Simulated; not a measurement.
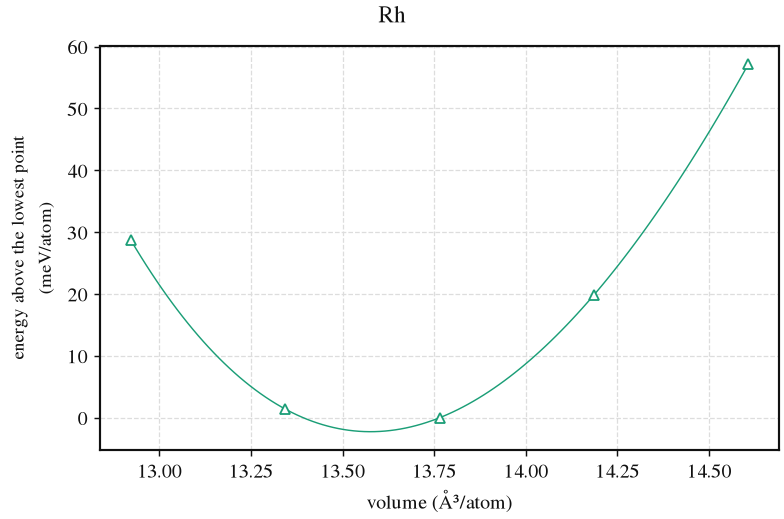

The figure shows the energy above the lowest point against volume for Rh, space group Fm-3m (No. 225) (one of a set of cubic test structures, which need not be the stable phase).

How it was computed, with a development build: equation of state of a cubic crystal from periodic Kohn-Sham density functional theory without spin, third-order Birch-Murnaghan fit to the free energies; pressure corrected for the finite basis. Level: HSE06.

- structure type: fcc
- atoms in cell: 1
- space group number: 225
- lattice centring: face-centred primitive
- k mesh: 6×6×6
- occupation method: Fermi–Dirac
- occupation width: 0.1 eV
- wave cutoff: 420 eV
- datasets: soft-1 PAW
- density tolerance: 1e-10 eV
- bands: 13
- density cutoff ratio: 4
- search for lower states: default
- exchange singularity: regularized

From this curve and the settings, what does the calculation give for the pressure at the same points?

The pressure falls from 15.9 GPa at volume 12.92 Å³/atom to −17.1 GPa at 14.61 Å³/atom, and changes sign near 13.59 Å³/atom.

```csv
volume (Å³/atom),pressure (GPa)
12.92,15.9
13.34,5.1
13.76,-3.8
14.19,-11.1
14.61,-17.1
```

Note: coarse k-mesh, values are not converged in k.
